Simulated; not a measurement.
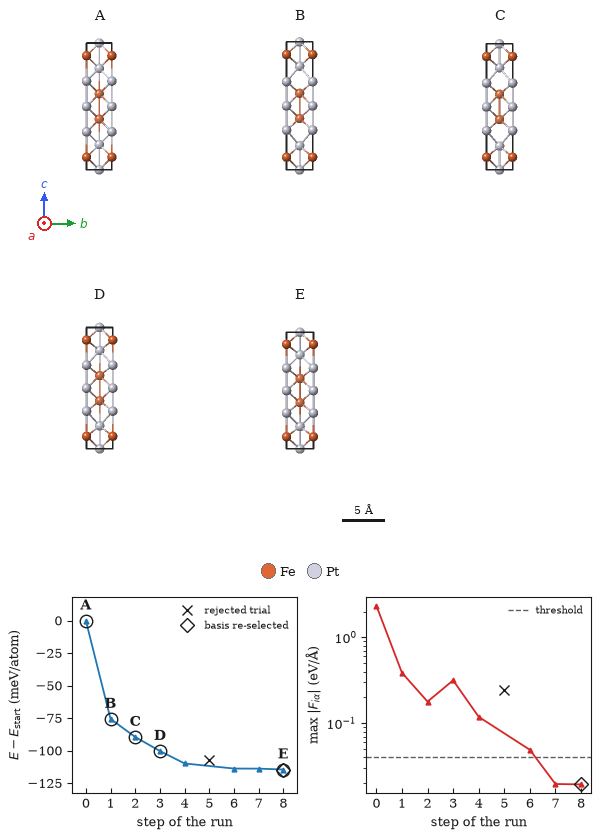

Frames of a relaxation of a crystal of Fe2Pt3 (a generated structure, set up in I4/mmm) (coarse preliminary run), marked on the history of the run. A ball-and-stick model of the conventional cell (2 times the calculation's cell), seen along the a axis. Lengths and directions refer to the drawn axes.

Theory: DFT PBE, scalar-relativistic, plane waves, PAW.

The input:
```yaml
crystal:
  lattice:
    - [-1.52523411, 1.52523411, 7.62617055]
    - [1.52523411, -1.52523411, 7.62617055]
    - [1.52523411, 1.52523411, -7.62617055]
  atoms:
    - { symbol: Fe, position: [0.9, 0.9, 0.0], spin: -4.0 }
    - { symbol: Fe, position: [0.1, 0.1, 0.0], spin: -4.0 }
    - { symbol: Pt, position: [0.7, 0.7, 0.0] }
    - { symbol: Pt, position: [0.3, 0.3, 0.0] }
    - { symbol: Pt, position: [0.5, 0.5, 0.0] }
basis:
  ecutwfc: 420
kpoints:
  mp_grid: { grid: [8, 8, 8] }
hamiltonian:
  xc: pbe
scf:
  occupations: { method: gaussian, width: 0.1 }
  lower_state_search: "off"
output:
  forces: true
  stress: true
  eigenvalues: true
  populations: true
magnetization:
  spin_polarized: true
relax:
  adjacent_minimum: "off"
  f_tol: 0.04
  max_steps: 70
  cell: { stress_tol: 0.4 }
```

Launched with:
```bash
dft run input.yaml --threads 4 --pin off --max-ram 8192MiB --backend cpu --events-out ev --progress --plain --runs-dir out
```

**What happens along the run?**

Over 6 accepted moves (8 points after the start) the energy falls by 114 meV per atom. Largest force component: 2.3 eV/Å at the start, 0.019 eV/Å at the end. The pressure goes from 8.80 to 0.05 GPa. The line search rejected the trial step at point 5 of the run, counted from 0. The SCF was repeated once at an unchanged geometry on a basis and grid sized afresh for the cell, which shifted the energy by 0.7 meV per atom at most. The largest moves relative to the cell, 0.100 Å, are those of Pt3 and Pt4. Pt4 goes along +c. By element the largest moves are Pt 0.100 Å, Fe 0.045 Å. The volume changes by +3.6 %, with a = b 3.050 → 3.239 Å (+6.2 %), c 15.252 → 14.019 Å (−8.1 %). Near-neighbour distances that change, for instance: Pt3–Pt5 3.050 → 2.704 Å, Fe1–Pt3 3.050 → 2.858 Å, Fe1–Fe2 3.050 → 2.895 Å, Pt3–Pt4 2.642 → 2.795 Å. The space group stays I4/mmm (No. 139). Energy changes below include the shifts from bases selected anew. From step 0 to 1: Pt atoms move most (0.17 Å), volume +7.1 %, energy −75.6 meV per atom. From step 1 to 2: Fe atoms move most (0.03 Å), volume −2.2 %, energy −13.9 meV per atom. From step 2 to 3: Fe atoms move most (0.05 Å), volume −2.1 %, energy −10.8 meV per atom. From step 3 to 8: Pt atoms move most (0.05 Å), volume +1.1 %, energy −14.2 meV per atom.

```csv
step,"E − E(0), meV/atom","largest force component, eV/Å","pressure, GPa","volume, Å³/atom",note
0,0.00,2.3424,8.80,14.193,
1,-75.63,0.3867,-6.16,15.202,
2,-89.50,0.1786,-2.01,14.869,
3,-100.27,0.3161,2.68,14.555,
4,-109.84,0.1186,1.96,14.572,
5,-107.53,0.2443,2.07,14.602,rejected
6,-113.77,0.0490,0.18,14.683,
7,-113.84,0.0196,-0.09,14.708,
8,-114.50,0.0194,0.05,14.708,"same geometry, new basis"
```

The PBE cell relaxation behind this (5 atoms in its input) took 58 s (wall time) on 4 threads of Arm Neoverse V2, with a peak memory of 0.66 GiB. The host was shared, so the time is rough. The program was a development build.
